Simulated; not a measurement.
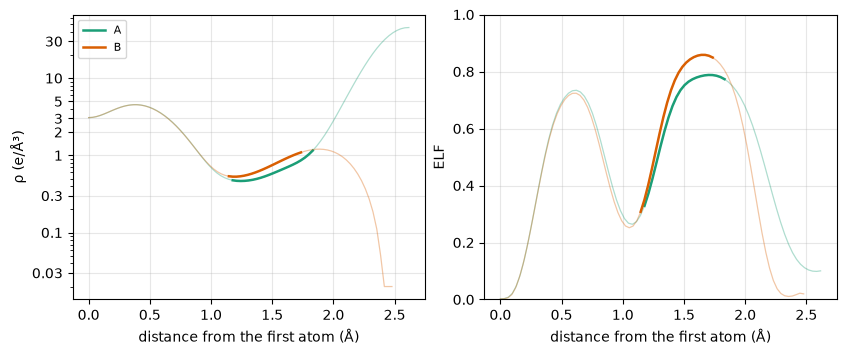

TaSeS. Valence pseudo-density and ELF along straight lines between neighbouring atoms. Thin, pale parts lie inside the atomic spheres.

A structure generated by program, which may or may not match a known phase; computed without spin polarisation.

Method: DFT PBE, scalar-relativistic, plane waves, PAW.

In a PAW calculation such maps are meaningful between the atoms, not at the nuclei.

Which curve belongs to which contact (Ta–S and Ta–Se)? The first atom named is at distance zero.

Answer. Curve A: Ta–Se (2.62 Å): the density is about 0.47 e/Å³ at the midpoint; the ELF is about 0.55 at the midpoint. Curve B: Ta–S (2.48 Å): the density is about 0.53 e/Å³ at the midpoint; the ELF peaks at about 0.85 in the valence shell of S, 0.8 Å from its nucleus, and is about 0.45 at the midpoint.

A run of the PBE single point behind this (3 atoms in its input) took 1.9 min of wall time on one thread of Arm Neoverse V2, with a peak memory of 0.65 GiB. The host was shared with other jobs. The program was a development build.
